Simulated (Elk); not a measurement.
**Density-of-states calculation of Ni (part 1 of 2)**

- system: Ni (Fm-3m, 4 atoms in the cell)
- method: DFT, PBE, all-electron APW+lo, core hole, Dirac cores, scalar-relativistic bands, spin-polarised (Elk 11.2.3 (patched build))

The structure was built on a prototype by a generator; it need not be a known phase. It belongs to a series of runs on one base structure; here: hole of 1 electron in 2p1/2 of atom 1 (Ni).

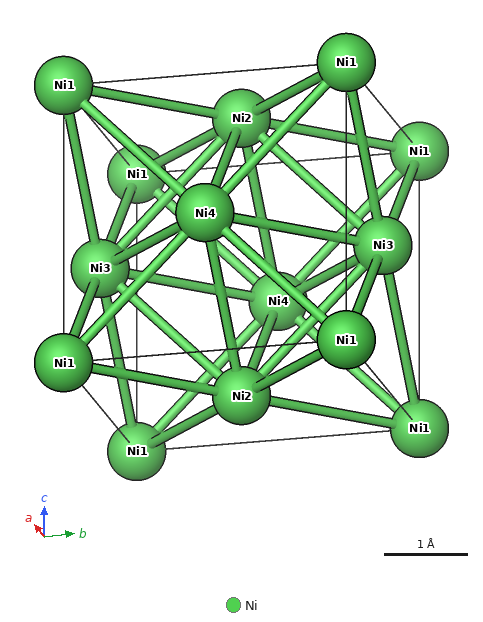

*The structure (ball-and-stick view of the cell of the calculation, seen at an oblique angle; atoms are numbered from 1 in the order of the input).*

Near neighbours in the crystal (not all of them lie inside the picture): Ni has 12 Ni at 2.49 Å.

### Input (elk.in)
```
tasks
  0
  10

xctype
  20

rgkmax
  7.0

gmaxvr
  12.0

lmaxapw
  8

lmaxo
  6

lmaxi
  3

nrmtscf
  1.5

nempty
  12

epspot
  1e-06

epsengy
  1e-05

maxscl
  120

lradstp
  4

swidth
  0.003

reducebf
  0.5

spinpol
  .true.

sppath
  './'

avec
  6.65070674675 0.00000000000 0.00000000000
  0.00000000000 6.65070674675 0.00000000000
  0.00000000000 0.00000000000 6.65070674675

atoms
  2
  'Ni_h1.in'
  1
  0.000000000000 0.000000000000 0.000000000000   0.000 0.000 -0.500
  'Ni.in'
  3
  0.500000000000 0.500000000000 0.000000000000   0.000 0.000 -0.500
  0.500000000000 0.000000000000 0.500000000000   0.000 0.000 -0.500
  0.000000000000 0.500000000000 0.500000000000   0.000 0.000 -0.500

ngridk
  7 7 7

wplot
  150 100 1
  -0.45 0.75
```

Run as:
```bash
OMP_NUM_THREADS=1 elk
```

### Standard output
```
┌─────────────────────────────────┐
│ Elk code version 11.2.3 started │
└─────────────────────────────────┘

Info(readinput): the functional depends on the density's gradient
 twice the muffin-tin radial points are taken where nrmtscf is not given

┌──────────────────┐
│ Current task : 0 │
└──────────────────┘

Warning(gndstate): core states of species 1 leak from the muffin-tin :   0.5689348590E-03

Warning(gndstate): core states of species 2 leak from the muffin-tin :   0.6859021996E-03

┌───────────────────┐
│ Current task : 10 │
└───────────────────┘

Info(writedos):
 Total density of states written to TDOS.OUT

 Partial density of states written to PDOS_Sss_Aaaaa.OUT
 for all species and atoms

 Spin-quantisation axis :    0.000000000       0.000000000       1.000000000

 Eigenvalues of a random matrix symmetrised with the site
 symmetries in the Yₗₘ basis written to ELMIREP.OUT for all
 species and atoms. Degenerate eigenvalues correspond to
 irreducible representations of each site symmetry group

 Interstitial density of states written to IDOS.OUT

 Fermi energy is at zero in plots

 DOS units are states/Hartree/unit cell

┌──────────────────┐
│ Elk code stopped │
└──────────────────┘
```

### INFO.OUT (set-up, first and last loops)
```
┌─────────────────────────┐
│ Elk code version 11.2.3 │
└─────────────────────────┘

All units are atomic (Hartree, Bohr, etc.)

┌─────────────────────────────────────────────────┐
│ Ground-state run starting from atomic densities │
└─────────────────────────────────────────────────┘

Lattice vectors :
   6.650706747       0.000000000       0.000000000
   0.000000000       6.650706747       0.000000000
   0.000000000       0.000000000       6.650706747

Reciprocal lattice vectors :
  0.9447394911       0.000000000       0.000000000
   0.000000000      0.9447394911       0.000000000
   0.000000000       0.000000000      0.9447394911

Unit cell volume      :    294.1733973
Brillouin zone volume :   0.8432108944

Muffin-tin inner radius fraction :   0.1000000000E-01

Nuclei treated as point charges

Species : 1 (Ni_h1)
 parameters loaded from : Ni_h1.in
 name : nickel
 nuclear charge    :   -28.00000000
 electronic charge :    28.00000000
 atomic mass :    106991.5231
 muffin-tin radius :    2.230000000
 number of radial points in muffin-tin :    749
 inner part over the whole radius :   0.9861208080E-02
 number on inner part of muffin-tin    :    533
 approximate nuclear radius :   0.7325707712E-04
 number of mesh points to nuclear radius :    266
 atomic positions (lattice), magnetic fields (Cartesian) :
  1 :   0.00000000  0.00000000  0.00000000    0.00000000  0.00000000 -0.50000000

Species : 2 (Ni)
 parameters loaded from : Ni.in
 name : nickel
 nuclear charge    :   -28.00000000
 electronic charge :    28.00000000
 atomic mass :    106991.5231
 muffin-tin radius :    2.230000000
 number of radial points in muffin-tin :    749
 inner part over the whole radius :   0.9861208080E-02
 number on inner part of muffin-tin    :    533
 approximate nuclear radius :   0.7325707712E-04
 number of mesh points to nuclear radius :    266
 atomic positions (lattice), magnetic fields (Cartesian) :
  1 :   0.50000000  0.50000000  0.00000000    0.00000000  0.00000000 -0.50000000
  2 :   0.50000000  0.00000000  0.50000000    0.00000000  0.00000000 -0.50000000
  3 :   0.00000000  0.50000000  0.50000000    0.00000000  0.00000000 -0.50000000

Total number of atoms per unit cell :    4
Total muffin-tin volume :    185.8074785
 ratio of muffin-tin to unit cell volume :   0.6316257018

Spin treatment :
 spin-polarised
 global magnetic field (Cartesian) :    0.000000000       0.000000000       0.000000000
 collinear magnetisation in z-direction

Number of Bravais lattice symmetries :   48
Number of crystal symmetries         :   48
Crystal has inversion symmetry
Real symmetric eigensolver will be used

k-point grid :      7     7     7
k-point offset :    0.000000000       0.000000000       0.000000000
k-point set is reduced with full crystal symmetry group
Total number of k-points :       20

Muffin-tin radius times maximum |G+k| :    7.000000000
 using average radius
Maximum |G+k| for APW functions       :    3.139013453
Maximum (1/2)|G+k|²                   :    4.926702729
Maximum |G| for potential and density :    12.00000000
Constant for pseudocharge density :    7
 order of it for each species :   14  14
 order of it for pair densities of each species (exact exchange by exxq0 0: 14) :   10  10
Radial integration step length :    4

G-vector grid sizes :     27    27    27
Number of G-vectors :     8601

Maximum angular momentum used for
 APW functions            :    8
 outer part of muffin-tin :    6
 inner part of muffin-tin :    3

Total nuclear charge    :   -112.0000000
Total core charge       :    47.00000000
Total valence charge    :    65.00000000
Total excess charge     :    0.000000000
Total electronic charge :    112.0000000

Effective Wigner radius, rₛ :   0.8559181872

Number of empty states         :     48
Total number of valence states :    162
Total number of core states    :     48

Third-order local-orbitals added for an l without core states : T
Total number of local-orbitals :     88

Exchange-correlation functional :     20     0     0
 Perdew-Burke-Ernzerhof, Phys. Rev. Lett. 77, 3865 (1996)
 gradient requirement :    1
 generalised gradient approximation (GGA)

Smearing type :    3
 Fermi-Dirac
Smearing width :   0.3000000000E-02
Effective electronic temperature (K) :    947.3250744

Mixing type :    3
 Broyden mixing, J. Phys. A: Math. Gen. 17, L317 (1984)

Kohn-Sham potential initialised from atomic data

┌──────────────────────────────┐
│ Self-consistent loop started │
└──────────────────────────────┘

┌─────────────────┐
│ Loop number : 1 │
└─────────────────┘

Energies :
 Fermi                       :     0.21211525936316
 sum of occupied eigenvalues :     -3491.7683074504
 electron kinetic            :      6144.5515575571
 core electron kinetic       :      5489.1864684159
 Coulomb                     :     -11944.020761701
 Coulomb potential           :     -9300.7112004251
 nuclear-nuclear             :     -1080.9473344229
 electron-nuclear            :     -12467.474256397
 Hartree                     :      1604.4008291187
 Madelung                    :     -7293.6651614886
 xc potential                :     -335.33686808841
 xc effective B-field        :    -0.11061327719955
 external B-field            :      0.0000000000000
 exchange                    :     -247.04442659370
 correlation                 :     -5.3684364680645
 electron entropic           :    -0.56699350449308E-02
 total energy                :     -6051.8877371409
 (external B-field energy excluded from total)

Charges :
 core                        :    47.00000000
 valence                     :    65.00000000
 interstitial                :    4.338887648
 muffin-tins (core leakage)
  species : 1 (Ni_h1)
   atom 1                    :    26.97239924     (  0.5660011235E-03)
  species : 2 (Ni)
   atom 1                    :    26.89623771     (  0.6874928175E-03)
   atom 2                    :    26.89623771     (  0.6874928175E-03)
   atom 3                    :    26.89623771     (  0.6874928175E-03)
 total in muffin-tins        :    107.6611124
 total calculated charge     :    111.9966389
 total charge                :    112.0000000
 error                       :   0.3361065327E-02

Moments :
 interstitial                :  -0.2619317469
 muffin-tins
  species : 1 (Ni_h1)
   atom 1                    :   0.4267833763
  species : 2 (Ni)
   atom 1                    :    1.179662569
   atom 2                    :    1.179662569
   atom 3                    :    1.179662569
 total in muffin-tins        :    3.965771082
 total moment                :    3.703839335

┌─────────────────┐
│ Loop number : 2 │
└─────────────────┘

Energies :
 Fermi                       :     0.21257819426836
 sum of occupied eigenvalues :     -3491.6952657238
 electron kinetic            :      6136.3407384858
 core electron kinetic       :      5485.1208909078
 Coulomb                     :     -11944.159789184
 Coulomb potential           :     -9300.6171577787
 nuclear-nuclear             :     -1080.9473344229
 electron-nuclear            :     -12467.849463612
 Hartree                     :      1604.6370088511
 Madelung                    :     -7293.8512102948
 xc potential                :     -327.30315405372
 xc effective B-field        :    -0.10977810994342
 external B-field            :      0.0000000000000
 exchange                    :     -247.05839560406
 correlation                 :     -5.3684505002261
 electron entropic           :    -0.56565166684527E-02
 total energy                :     -6060.2515533193
 (external B-field energy excluded from total)

Charges :
 core                        :    47.00000000
 valence                     :    65.00000000
 interstitial                :    4.333018221
 muffin-tins (core leakage)
  species : 1 (Ni_h1)
   atom 1                    :    26.97202583     (  0.5658948117E-03)
  species : 2 (Ni)
   atom 1                    :    26.89831865     (  0.6871387153E-03)
   atom 2                    :    26.89831865     (  0.6871387153E-03)
   atom 3                    :    26.89831865     (  0.6871387153E-03)
 total in muffin-tins        :    107.6669818
 total calculated charge     :    111.9966404
 total charge                :    112.0000000
 error                       :   0.3359561587E-02

Moments :
 interstitial                :  -0.2620234352
 muffin-tins
  species : 1 (Ni_h1)
   atom 1                    :   0.4237182352
  species : 2 (Ni)
   atom 1                    :    1.174984069
   atom 2                    :    1.174984069
   atom 3                    :    1.174984069
 total in muffin-tins        :    3.948670444
 total moment                :    3.686647008

RMS change in Kohn-Sham potential (target) :    4.008675666     (  0.1000000000E-05)
Absolute change in total energy (target)   :    8.363816178     (  0.1000000000E-04)

[... loops left out ...]

┌──────────────────┐
│ Loop number : 27 │
└──────────────────┘

Energies :
 Fermi                       :     0.28751074023206
 sum of occupied eigenvalues :     -3478.6291937456
 electron kinetic            :      6147.3367854014
 core electron kinetic       :      5489.2004789260
 Coulomb                     :     -11946.012927825
 Coulomb potential           :     -9297.7338937667
 nuclear-nuclear             :     -1080.9473344229
 electron-nuclear            :     -12474.758433937
 Hartree                     :      1609.6928405345
 Madelung                    :     -7297.1459809418
 xc potential                :     -328.21729800530
 xc effective B-field        :    -0.14786226102706E-01
 external B-field            :      0.0000000000000
 exchange                    :     -247.31020779007
 correlation                 :     -5.3688609333420
 electron entropic           :    -0.37659551274576E-02
 total energy                :     -6051.3589771023
 (external B-field energy excluded from total)
```

Timing: the Elk run behind this (4 atoms in its input) took 3.2 min of wall time on one thread of Arm Neoverse V1. The host was shared with other jobs.
